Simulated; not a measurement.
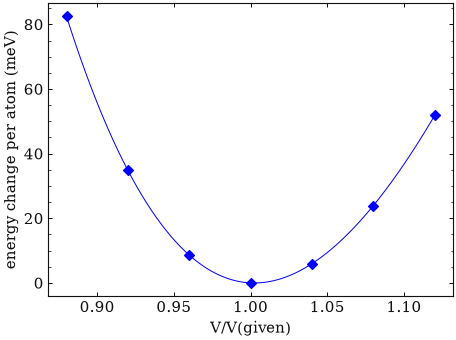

The figure shows the energy change per atom against V/V(given).

Method: plane-wave DFT, scalar-relativistic PAW made under PBE with cores redone for the functional, no dispersion; the given relaxed cell is scaled uniformly, energy at zero smearing counts from the unscaled cell, pressure at the given Fermi-Dirac smearing is positive in compression. Level: BLYP, no spin polarisation.

> For which of these solids was it computed?
A. Ga, P6_3/mmc (No. 194), 21.7 Å³/atom
B. Ca, Fd-3m (No. 227), 92.1 Å³/atom
C. B, Pm-3m (No. 221), 6.9 Å³/atom

C, B: energy change per atom from 0.00 meV to 82.45 meV, V0 6.937 Å³/atom, B0 208 GPa. The others give: Ga, energy change per atom from 0.00 meV to 38.50 meV, V0 21.66 Å³/atom, B0 30.7 GPa; Ca, energy change per atom from 0.00 meV to 18.16 meV, V0 92.89 Å³/atom, B0 3.2 GPa.

Run times: 21 timed runs behind this (BLYP equation of state) took 0.76 to 6.3 s of wall time each (median 2 s), on 2 threads (processor not recorded). The program was a development build.
